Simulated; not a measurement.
**Density-of-states calculation, with input and output: NaFeAs (part 1 of 2)**

NaFeAs (P4/nmm, 12 atoms in the cell), computed with DFT PBE, spin-orbit coupling, plane waves, PAW.

Figures and captions count atoms from 1; the log counts them from 0 in places.

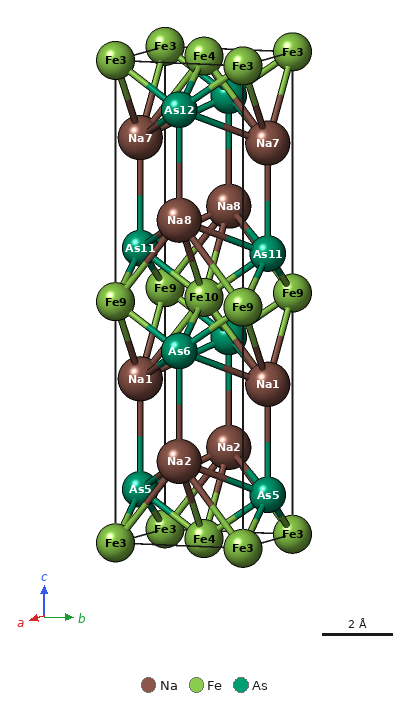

Fig. 1: The input geometry (ball-and-stick view of the cell of the calculation, seen slightly off an axis; atoms are numbered from 1 in the order of the input).

### The input
```yaml
crystal:
  lattice:
    - [3.9465816826, 0.0, 0.0]
    - [0.0, 3.9465816826, 0.0]
    - [0.0, 0.0, 14.0083864922]
  atoms:
    - { symbol: Na, position: [0.5, 0.0, 0.3255037895] }
    - { symbol: Na, position: [0.0, 0.5, 0.1744962105] }
    - { symbol: Fe, position: [0.0, 0.0, 0.0], spin: 2.5, spin_axis: [0.0, 0.0, 1.0] }
    - { symbol: Fe, position: [0.5, 0.5, 0.0], spin: 2.5, spin_axis: [0.0, 0.0, -1.0] }
    - { symbol: As, position: [0.5, 0.0, 0.0964452397] }
    - { symbol: As, position: [0.0, 0.5, 0.4035547603] }
    - { symbol: Na, position: [0.5, 0.0, 0.8255037895] }
    - { symbol: Na, position: [0.0, 0.5, 0.6744962105] }
    - { symbol: Fe, position: [0.0, 0.0, 0.5], spin: 2.5, spin_axis: [0.0, 0.0, -1.0] }
    - { symbol: Fe, position: [0.5, 0.5, 0.5], spin: 2.5, spin_axis: [0.0, 0.0, 1.0] }
    - { symbol: As, position: [0.5, 0.0, 0.5964452397] }
    - { symbol: As, position: [0.0, 0.5, 0.9035547603] }
basis:
  ecutwfc: 420
  ecutrho_ratio: 4
kpoints:
  mp_grid: { grid: [10, 10, 4] }
hamiltonian:
  xc: pbe
scf:
  occupations: { method: gaussian, width: 0.05 }
output:
  forces: true
  stress: true
  eigenvalues: true
  populations: true
  dos: { projected: true, de: 0.02 }
  hubbard: { sites: [{ species: Fe, l: d }] }
magnetization:
  noncollinear: true
  spin_orbit: true
```

Run on 4 threads of Intel Xeon (Granite Rapids), 64 GiB of memory available, shared host.

Launched with:
```bash
dft run input.yaml --threads 4 --pin off --max-ram 10240MiB --backend cpu --events-out ev --progress --plain --runs-dir out
```

### Output
```
Warning: output.stress: scf.convergence.dr2_threshold = 1e-7 eV (the SCF's general default) is looser than the 1.2e-9 eV advised for a printed stress (1e-10 eV for each atom of the cell: 12). What an SCF threshold leaves in a stress goes as its square root, and in the free energy as the threshold itself, and one threshold admits the most on a small cell: of the crystals measured, under no hybrid functional and no lock of the moments, on runs that ended without the residual-converged pass, on stresses that held no estimate of that error, the worst erred by over 100 MPa in a component at 1e-7 eV an atom and by under 5 at 1e-10. Set scf.convergence.dr2_threshold to 1.2e-9 eV or tighter. The threshold is an SCF's pass mark: one that does not reach it within its budget of iterations ends unconverged, or closes short of it on a stop that the run arms, and scf.convergence.dr2_threshold's page says what that costs each kind of run
Engine: dft, x86_64-unknown-linux-gnu
Pseudopotentials: kind: paw_fr
Pseudopotential: Na, paw_fr, valence charge 9, recommended cutoff 420 eV (normal), Na.paw#standard-fr
Pseudopotential: Fe, paw_fr, valence charge 16, recommended cutoff 420 eV (normal), Fe.paw#standard-fr
Pseudopotential: As, paw_fr, valence charge 15, recommended cutoff 420 eV (normal), As.paw#standard-fr
Functional definition: PBE
  parameter kappa = 0.804
  parameter beta = 0.06672455060314922
  exchange = pbe_x(kappa = kappa, mu = beta*pi^2/3)
  correlation = pbe_c(beta = beta)
Crystal: 12 atoms, lattice volume = 218.188 Å³
Basis set: ecut = 420 eV, 4303 PW (Γ), exchange–correlation on 54×54×192 points (8 copies of the dense FFT grid, shifted against one another)
Bands: 192, of which v1, the nominal top of the filled ones, is band 160 counted from 1 (159 counted from 0)
Symmetry: 16 space group operations + 16 with time reversal
Magnetic group: BNS 138.528 (UNI 1188), of the structure as read, at distance tolerance 6.0e-5 Å
k-points: 63 of 400
Projection manifold: j_resolved (fully-relativistic pseudo-atomic orbitals)
Non-local potential: Na, projectors of the file, l = 0: 3, l = 1: 4, l = 2: 2
Non-local potential: Fe, projectors of the file, l = 0: 3, l = 1: 4, l = 2: 6, l = 3: 2
Non-local potential: As, projectors of the file, l = 0: 2, l = 1: 4, l = 2: 6, l = 3: 2
PAW form: soft (Blöchl's): semilocal exchange-correlation on the pseudo side does not see the compensation charge
PAW one-centre angular grid: Na, 110 points (default); XC on 185 of its mesh's 2595 points in the sphere
PAW one-centre angular grid: Fe, 590 points (default); XC on 64 Gauss nodes
PAW one-centre angular grid: As, 590 points (default); XC on 64 Gauss nodes
Initial density: superposition of atomic densities (chi_scale 0.1, normalization cell, long waves kept (reshape's long-wave potential 0.15 eV rms))
Starting moments: Σ|m| = 10 μB on 4 of 12 sites
Initial wavefunctions: pseudopotential atomic-orbital guess
Functional: x = pbe(κ = 0.804, μ = 0.2195149727645171), c = pbe(β = 0.06672455060314922)
SCF iter   1: F=—  HF=-43304.198348 eV  |F-HF|=—  |Δ(HF+E_count)|=         —  Δρ=1.55e-1  dr2=7.43e1  dr2_m=6.08e0  ethr=3.10e-3  |M|=1.38e-17 ∫|m|=5.51e0 μB  |m|>n=0.0e0 m-floor=0.0e0 τ_xc=0.0e0 mc-row=0.0e0  β_m=0.30  ⟨swp⟩=6.4  Hψ=52408  notcnv=0  defer=502
preconditioner: auto → Kerker (q_TF=auto, 2.591 Å⁻¹)  [metal: Δε(μ)=0.023 eV  Ē_g=6.709 eV  σ=0.050 eV  W_gap=0.24  n_scr=66 (ndim 8)  ℏωp=18.8 eV  f_vac=0.032  D(μ)=3.12/eV (n_scr^D=10)]
spin=Noncollinear: Kerker preconditioning applied to the charge; magnetization (m_x, m_y, m_z) channels mix plain (no charge-response kernel on spin).
SCF iter   2: F=—  HF=-43299.258666 eV  |F-HF|=—  |Δ(HF+E_count)|=    4.94e0  Δρ=8.99e-2  dr2=1.03e1  dr2_m=3.43e-1  ethr=3.10e-3  |M|=1.27e-19 ∫|m|=8.07e0 μB  |m|>n=0.0e0 m-floor=0.0e0 τ_xc=4.9e-4 mc-row=0.0e0  β_m=0.30  ⟨swp⟩=3.8  Hψ=25286  notcnv=0  defer=1500
SCF iter   3: F=—  HF=-43297.790400 eV  |F-HF|=—  |Δ(HF+E_count)|=    1.47e0  Δρ=3.17e-2  dr2=3.04e0  dr2_m=3.84e-1  ethr=3.10e-3  |M|=2.77e-18 ∫|m|=7.47e0 μB  |m|>n=0.0e0 m-floor=0.0e0 τ_xc=2.1e-3 mc-row=0.0e0  β_m=0.30  ⟨swp⟩=2.9  Hψ=19493  notcnv=0  defer=1470
SCF iter   4: F=—  HF=-43297.120195 eV  |F-HF|=—  |Δ(HF+E_count)|=   6.70e-1  Δρ=1.38e-2  dr2=4.27e-1  dr2_m=5.08e-2  ethr=1.90e-3  |M|=3.60e-17 ∫|m|=7.78e0 μB  |m|>n=0.0e0 m-floor=0.0e0 τ_xc=2.7e-3 mc-row=0.0e0  β_m=1.00  ⟨swp⟩=3.0  Hψ=20495  notcnv=0  defer=1470
SCF iter   5: F=—  HF=-43297.139742 eV  |F-HF|=—  |Δ(HF+E_count)|=   1.95e-2  Δρ=1.78e-2  dr2=6.36e-1  dr2_m=2.33e-2  ethr=2.67e-4  |M|=1.11e-17 ∫|m|=8.14e0 μB  |m|>n=0.0e0 m-floor=0.0e0 τ_xc=7.0e-3 mc-row=0.0e0  β_m=1.00  ⟨swp⟩=3.1  Hψ=21733  notcnv=0  defer=1470
SCF iter   6: F=—  HF=-43297.070627 eV  |F-HF|=—  |Δ(HF+E_count)|=   6.91e-2  Δρ=3.77e-3  dr2=3.70e-2  dr2_m=6.13e-4  ethr=2.67e-4  |M|=5.54e-18 ∫|m|=8.12e0 μB  |m|>n=0.0e0 m-floor=0.0e0 τ_xc=8.9e-3 mc-row=0.0e0  β_m=0.30  ⟨swp⟩=2.0  Hψ=15644  notcnv=0  defer=1476
SCF iter   7: F=—  HF=-43297.074669 eV  |F-HF|=—  |Δ(HF+E_count)|=   4.04e-3  Δρ=3.68e-3  dr2=5.35e-2  dr2_m=3.86e-3  ethr=2.31e-5  |M|=1.94e-17 ∫|m|=8.01e0 μB  |m|>n=0.0e0 m-floor=0.0e0 τ_xc=8.1e-3 mc-row=0.0e0  β_m=0.30  ⟨swp⟩=2.0  Hψ=18726  notcnv=0  defer=1476
Mixer restart at iter 7: flushing history
spin-set hold released at iteration 7 (site moments contracting): the magnetisation degrees of freedom join the quasi-Newton model from the next iteration; the mixer history was flushed
SCF iter   8: F=—  HF=-43297.073520 eV  |F-HF|=—  |Δ(HF+E_count)|=   1.15e-3  Δρ=2.01e-3  dr2=1.30e-2  dr2_m=2.01e-3  ethr=2.31e-5  |M|=1.11e-17 ∫|m|=8.02e0 μB  |m|>n=0.0e0 m-floor=0.0e0 τ_xc=7.5e-3 mc-row=0.0e0  β_m=0.47  ⟨swp⟩=2.0  Hψ=13384  notcnv=0  defer=1476
SCF iter   9: F=—  HF=-43297.075909 eV  |F-HF|=—  |Δ(HF+E_count)|=   2.39e-3  Δρ=3.38e-3  dr2=3.92e-2  dr2_m=2.66e-3  ethr=8.14e-6  |M|=1.09e-19 ∫|m|=7.96e0 μB  |m|>n=0.0e0 m-floor=0.0e0 τ_xc=6.8e-3 mc-row=0.0e0  β_m=0.42  ⟨swp⟩=2.0  Hψ=19482  notcnv=0  defer=1476
SCF iter  10: F=—  HF=-43297.073973 eV  |F-HF|=—  |Δ(HF+E_count)|=   1.94e-3  Δρ=1.11e-3  dr2=2.77e-3  dr2_m=6.21e-4  ethr=8.14e-6  |M|=2.77e-18 ∫|m|=7.96e0 μB  |m|>n=0.0e0 m-floor=0.0e0 τ_xc=6.3e-3 mc-row=0.0e0  β_m=0.71  ⟨swp⟩=2.0  Hψ=14145  notcnv=0  defer=1476
SCF iter  11: F=—  HF=-43297.074346 eV  |F-HF|=—  |Δ(HF+E_count)|=   3.74e-4  Δρ=5.01e-4  dr2=5.67e-4  dr2_m=1.25e-4  ethr=1.73e-6  |M|=8.31e-18 ∫|m|=7.91e0 μB  |m|>n=0.0e0 m-floor=0.0e0 τ_xc=6.4e-3 mc-row=0.0e0  β_m=0.70  ⟨swp⟩=2.0  Hψ=13728  notcnv=0  defer=1476
SCF iter  12: F=—  HF=-43297.074285 eV  |F-HF|=—  |Δ(HF+E_count)|=   6.16e-5  Δρ=5.25e-4  dr2=7.53e-4  dr2_m=3.25e-5  ethr=3.55e-7  |M|=5.54e-18 ∫|m|=7.87e0 μB  |m|>n=0.0e0 m-floor=0.0e0 τ_xc=6.4e-3 mc-row=0.0e0  β_m=0.85  ⟨swp⟩=2.0  Hψ=18216  notcnv=0  defer=1476
SCF iter  13: F=—  HF=-43297.074270 eV  |F-HF|=—  |Δ(HF+E_count)|=   1.51e-5  Δρ=2.90e-4  dr2=2.26e-4  dr2_m=5.21e-6  ethr=3.55e-7  |M|=1.38e-17 ∫|m|=7.87e0 μB  |m|>n=0.0e0 m-floor=0.0e0 τ_xc=6.3e-3 mc-row=0.0e0  β_m=0.84  ⟨swp⟩=1.9  Hψ=11994  notcnv=0  defer=1476
SCF iter  14: F=—  HF=-43297.074257 eV  |F-HF|=—  |Δ(HF+E_count)|=   1.27e-5  Δρ=3.62e-5  dr2=2.22e-6  dr2_m=6.59e-7  ethr=1.41e-7  |M|=3.05e-17 ∫|m|=7.87e0 μB  |m|>n=0.0e0 m-floor=0.0e0 τ_xc=6.3e-3 mc-row=0.0e0  β_m=0.92  ⟨swp⟩=2.0  Hψ=13122  notcnv=0  defer=1476
SCF iter  15: F=—  HF=-43297.074564 eV  |F-HF|=—  |Δ(HF+E_count)|=   3.07e-4  Δρ=2.08e-5  dr2=1.51e-6  dr2_m=2.18e-7  ethr=1.39e-9  |M|=5.55e-18 ∫|m|=7.87e0 μB  |m|>n=0.0e0 m-floor=0.0e0 τ_xc=6.3e-3 mc-row=0.0e0  β_m=0.96  ⟨swp⟩=2.0  Hψ=20826  notcnv=0  defer=1476
SCF iter  16: F=—  HF=-43297.074564 eV  |F-HF|=—  |Δ(HF+E_count)|=   1.94e-7  Δρ=3.05e-5  dr2=2.66e-6  dr2_m=4.84e-9  ethr=9.43e-10  |M|=1.11e-17 ∫|m|=7.88e0 μB  |m|>n=0.0e0 m-floor=0.0e0 τ_xc=6.3e-3 mc-row=0.0e0  β_m=0.98  ⟨swp⟩=2.0  Hψ=15640  notcnv=0  defer=1476
SCF iter  17: F=-43297.074564 eV  HF=-43297.074564 eV  |F-HF|=1.73e-8  |Δ(HF+E_count)|=   1.74e-7  Δρ=5.08e-6  dr2=4.27e-8  dr2_m=1.30e-8  ethr=6.25e-11  |M|=1.38e-17 ∫|m|=7.88e0 μB  |m|>n=0.0e0 m-floor=0.0e0 τ_xc=6.3e-3 mc-row=0.0e0  ⟨swp⟩=9.7  Hψ=58244  notcnv=0
SCF 1 converged in 17 iterations: F = -43297.074564 eV  dr2 = 4.27e-8
  greatest PAW one-centre occupation: 1.000 electrons in one spin orbital (limit 2), on the Fe atom at site 9 (counted from 0), in its partial waves of l = 1
```

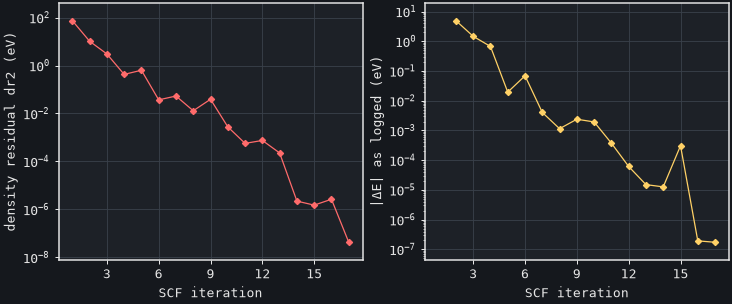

Fig. 2: Convergence of the self-consistent field: density residual dr2 and size of the energy change against the SCF iteration. The residual comes down, with one marked jump up, by a factor of about 3, at step 9.

```
SCF converged after 17 iterations
Magnetization: |M| = 0.0000 μB,  M = (+0.0000, +0.0000, -0.0000) μB
Absolute magnetization: 7.8846 μB (∫|m|, with the PAW one-centre terms)
  site 0: m = (-0.0000, +0.0000, +0.0000) μB, |m| = 0.0000 μB  (R = 1.24 Å)
  site 1: m = (+0.0000, +0.0000, +0.0000) μB, |m| = 0.0000 μB  (R = 1.24 Å)
  site 2: m = (-0.0000, -0.0000, +1.7400) μB, |m| = 1.7400 μB  (R = 0.99 Å)
  site 3: m = (+0.0000, +0.0000, -1.7400) μB, |m| = 1.7400 μB  (R = 0.99 Å)
  site 4: m = (+0.0000, +0.0000, +0.0000) μB, |m| = 0.0000 μB  (R = 0.99 Å)
  site 5: m = (+0.0000, +0.0000, +0.0000) μB, |m| = 0.0000 μB  (R = 0.99 Å)
  site 6: m = (-0.0000, -0.0000, -0.0000) μB, |m| = 0.0000 μB  (R = 1.24 Å)
  site 7: m = (+0.0000, -0.0000, -0.0000) μB, |m| = 0.0000 μB  (R = 1.24 Å)
  site 8: m = (+0.0000, +0.0000, -1.7400) μB, |m| = 1.7400 μB  (R = 0.99 Å)
  site 9: m = (-0.0000, -0.0000, +1.7400) μB, |m| = 1.7400 μB  (R = 0.99 Å)
  site 10: m = (-0.0000, -0.0000, -0.0000) μB, |m| = 0.0000 μB  (R = 0.99 Å)
  site 11: m = (-0.0000, -0.0000, -0.0000) μB, |m| = 0.0000 μB  (R = 0.99 Å)
Free energy (F): -43297.074564 eV
Harris-Foulkes:  -43297.074564 eV  (|F-HF|=1.73e-8)
Internal energy: -43297.065277 eV  (E = F + TS)
E sigma→0 (E₀):  -43297.069921 eV
Entropy (-TS):   -0.009287 eV (-0.774 meV/atom)
Fermi energy:    9.715067 eV
--- Per-component energies (eV) ---
  E_band       = -3027.734684
  E_kinetic    = 2309.734167
  E_local      = -27896.372407  (includes V_loc(G=0)·N_el)
  E_nonlocal   = -1337.629594
  E_hartree    = 12732.198031
  E_xc         = -946.500004
  E_vxc        = -1127.788952  (∫ρ·V_xc dr)
  E_paw        = -13868.175298  (= ΣΔE_a)
  E_vpaw       = -440.043095  (= ΣTr[D̂ρ^β])
  E_aug_tail   = 0.003236  (compensation charges beyond the density's cutoff)
  E_ewald      = -14290.323408
  E_smearing   = -0.009287  (= −TS)
  E_closure    = 0.000000  (closes the sum)
  Σ components = -43297.074564   (vs F -43297.074564, Δ=0.00e0)
--- Forces (eV/Å), atoms counted from 1 ---
  atom   1  Na    -0.00000000     0.00000000     0.00294036
  atom   2  Na    -0.00000000    -0.00000000    -0.00294036
  atom   3  Fe     0.00000000    -0.00000000     0.00000000
  atom   4  Fe    -0.00000000    -0.00000000    -0.00000000
  atom   5  As    -0.00000000     0.00000000    -0.00199352
  atom   6  As     0.00000000    -0.00000000     0.00199352
  atom   7  Na     0.00000000     0.00000000     0.00294036
  atom   8  Na    -0.00000000    -0.00000000    -0.00294036
  atom   9  Fe    -0.00000000    -0.00000000     0.00000000
  atom  10  Fe     0.00000000     0.00000000     0.00000000
  atom  11  As     0.00000000     0.00000000    -0.00199352
  atom  12  As    -0.00000000     0.00000000     0.00199352
  max |Σ_I F_I| component: 6.94e-17 eV/Å
--- Stress (GPa, compression-positive) ---
       -0.032571       0.000000       0.000000
        0.000000      -0.032571       0.000000
        0.000000       0.000000      -0.022209
  P = ⅓ Tr σ = -0.0291 GPa (-0.291 kbar)
--- Band table (eV; the first three rows and the last of 63) ---
  k-point 0: bands = ["-77.9581", "-77.9581", "-77.9580", "-77.9580", "-75.9804", "-75.9804", "-75.9804", "-75.9804", "-44.8726", "-44.8726", "-44.8726", "-44.8726", "-44.1513", "-44.1513", "-44.1513", "-44.1513", "-43.6695", "-43.6695", "-43.6695", "-43.6695", "-42.7582", "-42.7582", "-42.7582", "-42.7582", "-42.7550", "-42.7550", "-42.7549", "-42.7549", "-42.3202", "-42.3202", "-42.3202", "-42.3202", "-41.8334", "-41.8334", "-41.8334", "-41.8334", "-41.6628", "-41.6628", "-41.6628", "-41.6628",
      "-26.0273", "-26.0273", "-26.0273", "-26.0273", "-26.0269", "-26.0269", "-26.0269", "-26.0269", "-26.0156", "-26.0156", "-26.0156", "-26.0156", "-26.0155", "-26.0155", "-26.0155", "-26.0155", "-25.3034", "-25.3034", "-25.3034", "-25.3034", "-25.3026", "-25.3026", "-25.3026", "-25.3026", "-25.2961", "-25.2961", "-25.2960", "-25.2960", "-25.2955", "-25.2955", "-25.2955", "-25.2955", "-25.2851", "-25.2851", "-25.2850", "-25.2850", "-25.2850", "-25.2850", "-25.2850", "-25.2850",
      "-14.8104", "-14.8104", "-14.8102", "-14.8102", "-14.7914", "-14.7914", "-14.7912", "-14.7912", "-14.6383", "-14.6383", "-14.6383", "-14.6383", "-14.6257", "-14.6257", "-14.6251", "-14.6251", "-14.6194", "-14.6194", "-14.6193", "-14.6193", "-14.6054", "-14.6054", "-14.6047", "-14.6047", "-2.4886", "-2.4886", "-2.4173", "-2.4173", "-1.3213", "-1.3213", "-1.2059", "-1.2059", "4.6856", "4.6856", "5.1332", "5.1332", "5.3132", "5.3132", "5.6278", "5.6278",
      "6.3043", "6.3043", "6.3200", "6.3200", "6.3486", "6.3486", "6.3630", "6.3630", "7.1089", "7.1089", "7.1094", "7.1094", "7.2892", "7.2892", "7.3244", "7.3244", "7.3976", "7.3976", "7.4326", "7.4326", "8.3046", "8.3046", "8.5276", "8.5276", "8.7909", "8.7909", "9.3918", "9.3918", "9.4422", "9.4422", "9.6706", "9.6706", "9.6796", "9.6796", "9.6960", "9.6960", "9.7362", "9.7362", "9.7738", "9.7738",
      "9.8762", "9.8762", "10.3361", "10.3361", "10.3386", "10.3386", "11.0927", "11.0927", "11.1825", "11.1825", "12.1586", "12.1586", "12.2387", "12.2387", "12.3937", "12.3937", "12.4817", "12.4817", "13.3245", "13.3245", "13.4182", "13.4182", "13.6874", "13.6874", "13.8528", "13.8528", "14.0499", "14.0499", "14.5451", "14.5451", "14.7252", "14.7252"]
```

The PBE single point with spin-orbit coupling behind this (12 atoms in its input) took 4 min of wall time on 4 threads of Intel Xeon 6975P-C (Granite Rapids). The machine was shared with other jobs. The program was a development build.
